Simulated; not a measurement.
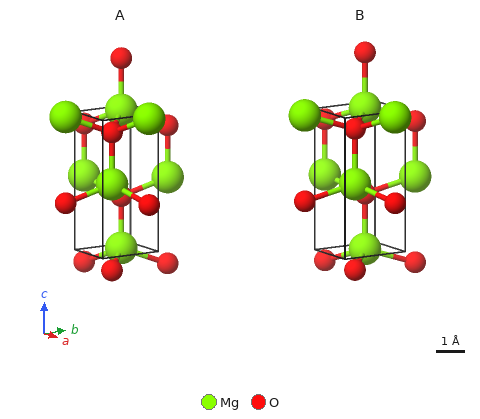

Two geometries of crystalline MgO (built on the wurtzite type), drawn at one scale. One is the start of a relaxation, the other its converged end. Style: ball-and-stick. Shown: the cell of the calculation, slightly off an axis.

The calculation used DFT, PBE, plane waves, PAW. Settings: plane-wave cutoff 420 eV; k-point mesh 12 × 12 × 6; occupations fermi dirac; smearing width 0.02 eV; no spin polarisation; cell and atoms relaxed; force threshold 0.005 eV/Å.

Which geometry has the lower energy?

Answer. Structure B is the relaxed one. The largest moves relative to the cell, 0.043 Å, are those of Mg and O atoms. Largest moves by element: O 0.043 Å, Mg 0.043 Å. The volume changes by +19.4 %, with a = b 3.067 → 3.314 Å (+8.0 %), c 5.009 → 5.124 Å (+2.3 %). Some distances before and after: Mg–O 1.878 → 2.007 Å. Bond angles that change, for instance: O–Mg–O 109.5° → 106.2°, Mg–O–Mg 109.5° → 106.2°, O–Mg–O 109.5° → 112.6°. The space group stays P6_3mc (No. 186). After 7 accepted moves (9 points after the start) the energy has fallen by 171 meV per atom. The largest force component goes from 0.18 to 0.00053 eV/Å. Pressure: 30.04 GPa at the start and 0.00 GPa at the end. At 2 points the geometry stayed and the basis and grid were re-selected for the new cell (energy shift of 15.9 meV per atom at most each time).

Run time: the PBE relaxation behind this (4 atoms in its input) took 42 s of wall time on 2 threads of Arm Neoverse N1, with a peak memory of 0.38 GiB. Launch command: `dft run input.yaml --threads 2 --pin off --max-ram 2211MiB --backend cpu --events-out ev --progress --plain --runs-dir out`. The host was shared, so the time is rough. The program was a development build.
